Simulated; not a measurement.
# Run report: AlRu, geometry relaxation

AlRu (2 atoms in the cell), computed with DFT PBE, scalar-relativistic, plane waves, PAW, no spin polarisation.

The structure was made by a generator, so it may or may not be a known phase. Figures and captions count atoms from 1; the log counts them from 0 in places.

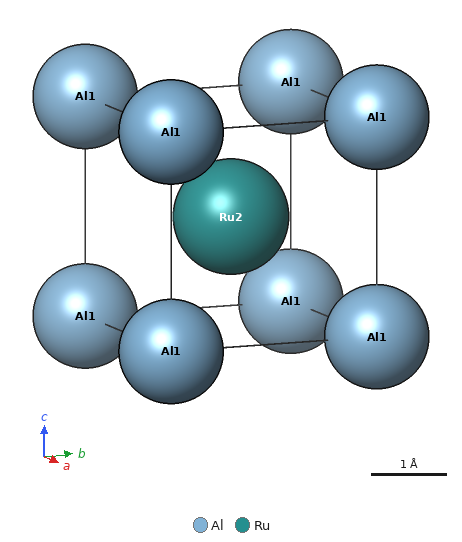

Fig. 1: The starting structure (spheres-only view of the cell of the calculation, seen slightly off an axis; atoms are numbered from 1 in the order of the input). An atom can appear more than once, as a periodic image.

Key numbers

- outcome: converged
- space group (tolerance 0.01 Å): Pm-3m (221)
- electrons treated: 19
- free energy: −6417.4732 eV
- Fermi energy: 15.872 eV
- gap on the k-point mesh: none (metallic)
- pressure: −0.02 GPa
- final volume: 27.10 Å³
- largest force (length of the vector) at the end: under 0.001 eV/Å
- final cell: a = 3.004 Å, b = 3.004 Å, c = 3.004 Å, α = 90.00°, β = 90.00°, γ = 90.00°
- hardware: 1 thread of Intel Xeon @ 2.50GHz (Skylake/Cascade Lake), 189 GiB of memory available, shared host
- wall time: 23 s
- peak memory: 0.4 GiB

Input
```yaml
crystal:
  lattice:
    - [3.0037904299, 0.0, 0.0]
    - [0.0, 3.0037904299, 0.0]
    - [0.0, 0.0, 3.0037904299]
  atoms:
    - { symbol: Al, position: [0.0, 0.0, 0.0] }
    - { symbol: Ru, position: [0.5, 0.5, 0.5] }
basis:
  ecutwfc: 420
kpoints:
  mp_grid: { grid: [18, 18, 18] }
hamiltonian:
  xc: pbe
scf:
  occupations: { method: gaussian, width: 0.1 }
output:
  forces: true
  stress: true
  eigenvalues: true
  write_density: true
  write_potential: true
  elf: true
  volumetric_format: npy
relax:
  adjacent_minimum: "off"
  f_tol: 0.01
  max_steps: 80
  cell: { stress_tol: 0.05 }
```

Run as:
```bash
dft run input.yaml --threads 1 --pin off --max-ram 2560MiB --backend cpu --events-out ev --progress --plain --runs-dir out
```

Output
```
Engine: dft, x86_64-unknown-linux-gnu
Pseudopotentials: kind: paw
Pseudopotential: Al, paw, valence charge 3, recommended cutoff 420 eV (normal), Al.paw
Pseudopotential: Ru, paw, valence charge 16, recommended cutoff 420 eV (normal), Ru.paw
Functional definition: PBE
  parameter kappa = 0.804
  parameter beta = 0.06672455060314922
  exchange = pbe_x(kappa = kappa, mu = beta*pi^2/3)
  correlation = pbe_c(beta = beta)
Crystal: 2 atoms, lattice volume = 27.102 Å³
Basis set: ecut = 420 eV, 515 PW (Γ), exchange–correlation on 48×48×48 points (8 copies of the dense FFT grid, shifted against one another)
Bands: 14, of which v1, the nominal top of the filled ones, is band 10 counted from 1 (9 counted from 0)
Symmetry: 48 space group operations
Space group: Pm-3m (ITA 221), of the structure as read, at distance tolerance 3.0e-5 Å
k-points: 220 of 5832
Non-local potential: Al, projectors of the file, l = 0: 2, l = 1: 2, l = 2: 1
Non-local potential: Ru, projectors of the file, l = 0: 3, l = 1: 2, l = 2: 2, l = 3: 1
PAW form: soft (Blöchl's): semilocal exchange-correlation on the pseudo side does not see the compensation charge
PAW one-centre angular grid: Al, 110 points (default); XC on 64 Gauss nodes
PAW one-centre angular grid: Ru, 590 points (default); XC on 64 Gauss nodes
Initial density: superposition of atomic densities (neutral atoms: chi_scale 0, normalization atom), corrected by the library's trained network
Initial wavefunctions: pseudopotential atomic-orbital guess
Functional: x = pbe(κ = 0.804, μ = 0.2195149727645171), c = pbe(β = 0.06672455060314922)
SCF iter   1: F=—  HF=-6417.474112 eV  |F-HF|=—  |Δ(HF+E_count)|=         —  Δρ=3.79e-3  dr2=4.19e-3  ethr=1.77e-3  ⟨swp⟩=5.0  Hψ=16148  notcnv=0
preconditioner: auto → none  [metal: Δε(μ)=0.007 eV  Ē_g=8.769 eV  σ=0.100 eV  W_gap=0.04  n_scr=6 (ndim 8)  ℏωp=23.7 eV  f_vac=0.000  D(μ)=1.48/eV (n_scr^D=18)  sad-step TF]
SCF iter   2: F=—  HF=-6417.473548 eV  |F-HF|=—  |Δ(HF+E_count)|=   5.65e-4  Δρ=2.30e-3  dr2=1.77e-3  ethr=2.20e-5  ⟨swp⟩=2.0  Hψ=5089  notcnv=0
SCF iter   3: F=—  HF=-6417.473217 eV  |F-HF|=—  |Δ(HF+E_count)|=   3.30e-4  Δρ=3.03e-4  dr2=2.01e-5  ethr=9.30e-6  ⟨swp⟩=2.0  Hψ=3875  notcnv=0
SCF iter   4: F=—  HF=-6417.473195 eV  |F-HF|=—  |Δ(HF+E_count)|=   2.23e-5  Δρ=9.21e-5  dr2=1.10e-6  ethr=1.06e-7  ⟨swp⟩=2.1  Hψ=4038  notcnv=0
iter 5 did not close the SCF: its close was put off for the readings that it lacked (scf_convergence_deferred on its scf_iter line)
SCF iter   5: F=-6417.473195 eV  HF=-6417.473195 eV  |F-HF|=2.46e-9  |Δ(HF+E_count)|=   4.56e-8  Δρ=1.10e-5  dr2=8.46e-9  ethr=5.79e-9  ⟨swp⟩=2.3  Hψ=5078  notcnv=0
SCF iter   6: F=-6417.473195 eV  HF=-6417.473195 eV  |F-HF|=3.37e-11  |Δ(HF+E_count)|=  5.25e-10  Δρ=2.51e-6  dr2=3.01e-10  ethr=4.45e-11  ⟨swp⟩=4.7  Hψ=15188  notcnv=0
SCF 1 converged in 6 iterations: F = -6417.473195 eV  dr2 = 3.01e-10
  greatest PAW one-centre occupation: 0.998 electrons in one spin orbital (limit 2), on the Ru atom at site 1 (counted from 0), in its partial waves of l = 0
relax step   1: F+E_penalty+E_count = -6417.47319509 eV  Δ(F+E_penalty+E_count) = +0.000e0 eV  max|allowed force component| = 1.519e-29 eV/Å  Δτ_max = 0.0000 Å  P = -0.024 GPa  Ω = 27.102 Å³  (6 SCF iters, dr2 threshold 1.00e-7 eV, accepted)
Initial density: handed on by an earlier stage of this run
Initial wavefunctions: pseudopotential atomic-orbital guess (no wavefunctions were taken with the density)
iter 1 solved again at ethr=8.48e-9 eV; its pass at ethr=3.10e-3 eV (dr2=1.61e-6 eV) is discarded
SCF iter   1: F=—  HF=-6417.473216 eV  |F-HF|=—  |Δ(HF+E_count)|=         —  Δρ=2.60e-6  dr2=8.45e-10  ethr=8.48e-9  ⟨swp⟩=3.0  Hψ=24452  notcnv=0
preconditioner: auto → none  [metal: Δε(μ)=0.010 eV  Ē_g=8.770 eV  σ=0.100 eV  W_gap=0.06  n_scr=6 (ndim 8)  ℏωp=23.7 eV  f_vac=0.000  D(μ)=1.49/eV (n_scr^D=18)]
SCF iter   2: F=—  HF=-6417.473195 eV  |F-HF|=—  |Δ(HF+E_count)|=   2.05e-5  Δρ=1.42e-6  dr2=1.02e-10  ethr=4.44e-12  ⟨swp⟩=2.0  Hψ=5207  notcnv=0
iter 3 did not close the SCF: its close was put off for the readings that it lacked (scf_convergence_deferred on its scf_iter line)
SCF iter   3: F=-6417.473195 eV  HF=-6417.473195 eV  |F-HF|=1.46e-11  |Δ(HF+E_count)|=  2.91e-11  Δρ=6.55e-7  dr2=1.64e-11  ethr=1.00e-12  ⟨swp⟩=1.0  Hψ=3080  notcnv=0
iter 4 did not close the SCF: its close was put off for the readings that it lacked (scf_convergence_deferred on its scf_iter line)
SCF iter   4: F=-6417.473195 eV  HF=-6417.473195 eV  |F-HF|=1.82e-12  |Δ(HF+E_count)|=  1.55e-11  Δρ=2.74e-7  dr2=5.28e-12  ethr=1.00e-12  ⟨swp⟩=1.0  Hψ=3080  notcnv=0
iter 5 did not close the SCF: its close was put off for the readings that it lacked (scf_convergence_deferred on its scf_iter line)
SCF iter   5: F=-6417.473195 eV  HF=-6417.473195 eV  |F-HF|=0.00e0  |Δ(HF+E_count)|=  9.09e-13  Δρ=5.27e-8  dr2=4.05e-13  ethr=1.00e-12  ⟨swp⟩=1.0  Hψ=3080  notcnv=0
iter 6 did not close the SCF: its close was put off for the readings that it lacked (scf_convergence_deferred on its scf_iter line)
SCF iter   6: F=-6417.473195 eV  HF=-6417.473195 eV  |F-HF|=1.82e-12  |Δ(HF+E_count)|=    0.00e0  Δρ=2.25e-8  dr2=1.55e-13  ethr=1.00e-12  ⟨swp⟩=1.0  Hψ=3080  notcnv=0
SCF iter   7: F=-6417.473195 eV  HF=-6417.473195 eV  |F-HF|=0.00e0  |Δ(HF+E_count)|=    0.00e0  Δρ=1.03e-8  dr2=3.30e-14  ethr=1.00e-12  ⟨swp⟩=2.8  Hψ=9471  notcnv=0
SCF 2 converged in 7 iterations: F = -6417.473195 eV  dr2 = 3.30e-14
relax step   2: F+E_penalty+E_count = -6417.47319509 eV  Δ(F+E_penalty+E_count) = -2.910e-11 eV  max|allowed force component| = 2.003e-29 eV/Å  Δτ_max = 0.0000 Å  P = -0.024 GPa  Ω = 27.102 Å³  stress off target by 2.36e-2 GPa  SCF on the basis re-selected at this cell (its energy is not comparable with the rows above)  (7 SCF iters)
```

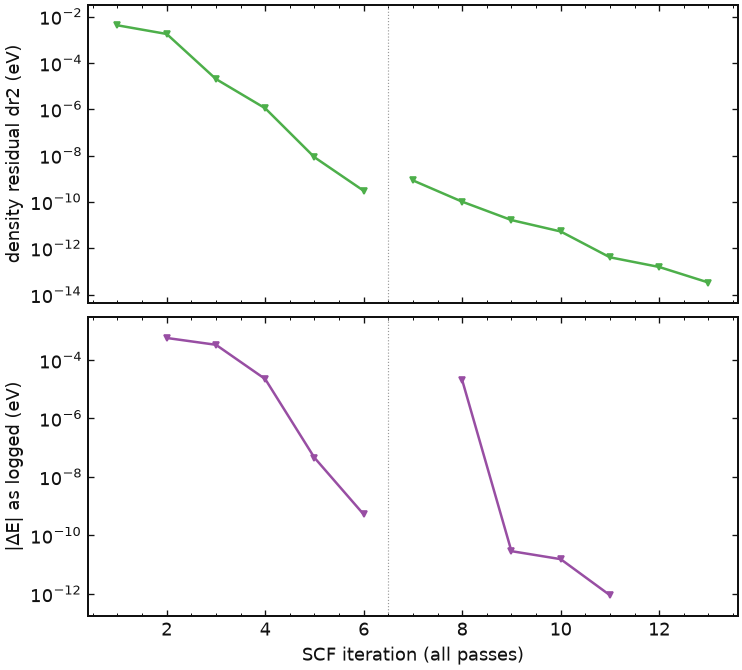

Fig. 2: Convergence of the self-consistent field: density residual dr2 and size of the energy change against the SCF iteration. The dotted lines part the SCF passes of the relaxation: geometry steps, rejected trials and re-solves on a re-selected basis. The passes take 6 and 7 iterations.

```
basis re-selected at this cell: Δ(F+E_penalty+E_count) = -2.910e-11 eV, ΔP = +0.000 GPa vs the last step (what re-selecting the basis moved, of the pressure what is left beyond the Pulay correction that the steps carried, after the strain that the cell walked since its last selection, with what the two solves' SCF thresholds leave and, on support functions, any second-order correction that the steps lacked; it is no measure of the basis error at this ecutwfc). This SCF's stress stands 2.36e-2 GPa from its target on what of the cell is left free (relax.cell.stress_tol is 5.00e-2 GPa) and its largest allowed force component is 2.00e-29 eV/Å (relax.f_tol is 1.00e-2 eV/Å): within both
SCF converged after 7 iterations
Free energy (F): -6417.473195 eV
Harris-Foulkes:  -6417.473195 eV  (|F-HF|=0.00e0)
Internal energy: -6417.465725 eV  (E = F + TS)
E sigma→0 (E₀):  -6417.469460 eV
Entropy (-TS):   -0.007470 eV (-3.735 meV/atom)
Fermi energy:    15.871628 eV
--- Per-component energies (eV) ---
  E_band       = -123.922837
  E_kinetic    = 542.616026
  E_local      = -1809.621036  (includes V_loc(G=0)·N_el)
  E_nonlocal   = 354.535508
  E_hartree    = 642.885114
  E_xc         = -231.990884
  E_vxc        = -270.414188  (∫ρ·V_xc dr)
  E_paw        = -3929.162199  (= ΣΔE_a)
  E_vpaw       = -226.809214  (= ΣTr[D̂ρ^β])
  E_aug_tail   = -0.000170  (compensation charges beyond the density's cutoff)
  E_ewald      = -1986.728085
  E_smearing   = -0.007470  (= −TS)
  E_closure    = -0.000000  (closes the sum)
  Σ components = -6417.473195   (vs F -6417.473195, Δ=0.00e0)
--- Forces (eV/Å), atoms counted from 1 ---
  atom   1  Al    -0.00000000     0.00000000     0.00000000
  atom   2  Ru     0.00000000    -0.00000000    -0.00000000
  max |Σ_I F_I| component: 3.99e-29 eV/Å
--- Stress (GPa, compression-positive) ---
       -0.023620      -0.000000      -0.000000
       -0.000000      -0.023620       0.000000
       -0.000000       0.000000      -0.023620
  P = ⅓ Tr σ = -0.0236 GPa (-0.236 kbar)
--- Band table (eV; the first three rows and the last of 220) ---
  k-point 0: bands = ["-55.9169", "-25.8688", "-25.8688", "-25.8688", "6.2901", "12.3768", "12.3768", "16.0502", "16.0502", "16.0502", "21.9023", "21.9023", "21.9023", "26.7378"]
  k-point 1: bands = ["-55.9165", "-25.8748", "-25.8683", "-25.8683", "6.3488", "12.3974", "12.3975", "15.9758", "15.9758", "16.0574", "21.5973", "22.0216", "22.0216", "26.6060"]
  k-point 2: bands = ["-55.9152", "-25.8924", "-25.8668", "-25.8668", "6.5231", "12.4492", "12.4577", "15.7743", "15.7743", "16.0782", "20.8770", "22.3573", "22.3573", "26.2432"]
  k-point 219: bands = ["-55.8735", "-26.0219", "-26.0219", "-26.0219", "11.3172", "11.3172", "11.3172", "17.4728", "17.4728", "18.3880", "19.9804", "19.9804", "19.9804", "24.2984"]
--- Relaxed structure (1 steps of the walk, 1 accepted, 1 SCFs on fresh bases) ---
  F+E_penalty+E_count = -6417.47319509 eV   max|allowed force component| = 2.003e-29 eV/Å   (the final SCF, on the basis selected at the relaxed cell)
  cell:  # Å, volume = 27.1025 Å³
    - [3.0037904299, 0.0, 0.0]
    - [0.0, 3.0037904299, 0.0]
    - [0.0, 0.0, 3.0037904299]
  atoms:
    - { symbol: Al, position: [0.0, 0.0, 0.0] }
    - { symbol: Ru, position: [0.5, 0.5, 0.5] }
```

Trajectory as extended XYZ (Å, eV, eV/Å), 2 frames, from step=1 to step=2
```
2
Lattice="3.0038 0.0000 0.0000 0.0000 3.0038 0.0000 0.0000 0.0000 3.0038" Properties=species:S:1:pos:R:3:forces:R:3 step=1 energy=-6417.47319 pressure_GPa=-0.02
Al    0.0000    0.0000    0.0000    0.0000   0.0000   0.0000
Ru    1.5019    1.5019    1.5019    0.0000   0.0000   0.0000
2
Lattice="3.0038 0.0000 0.0000 0.0000 3.0038 0.0000 0.0000 0.0000 3.0038" Properties=species:S:1:pos:R:3:forces:R:3 step=2 energy=-6417.47319 pressure_GPa=-0.02
Al    0.0000    0.0000    0.0000    0.0000   0.0000   0.0000
Ru    1.5019    1.5019    1.5019    0.0000   0.0000   0.0000
```

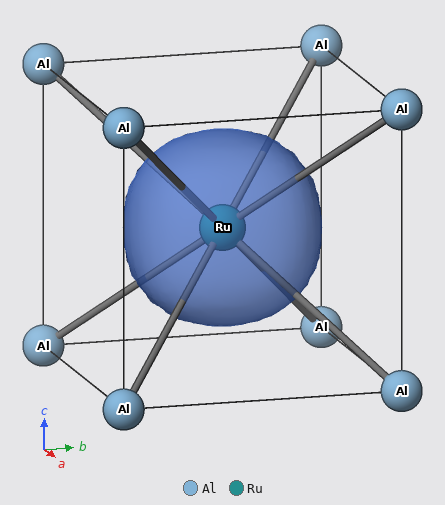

Fig. 3: Isosurface of the valence charge density (pseudo) at 0.6 e/Å³ (blue), seen slightly off an axis. Sticks mark near contacts. The outline is the cell set on symmetry axes. At this value the density breaks into separate islands; it holds about 65 % of the electrons treated as valence (semicore included). It is pinched off along the Al–Ru (2.60 Å) contacts. On the grid the lowest density along these lines, outside the cores, is 0.26 e/Å³ (Al–Ru, 2.60 Å). In a PAW calculation such maps are meaningful between the atoms, not at the nuclei.

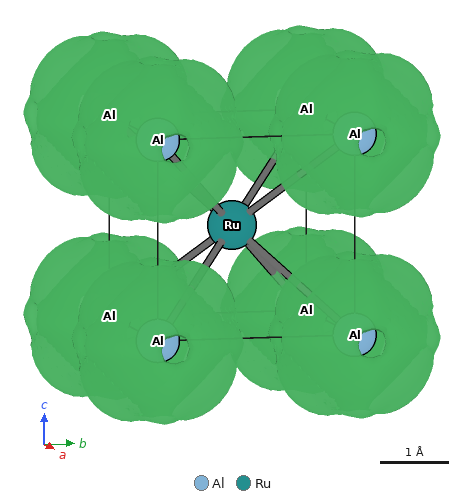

Fig. 4: Isosurface of the electron localisation function at 0.45 (green), seen slightly off an axis. Core shells and regions of very low density are left out. Sticks mark near contacts. The outline is the cell set on symmetry axes. Values along some short contacts: Al–Ru (2.60 Å): the ELF is about 0.40 at the midpoint; no shared electron pair.
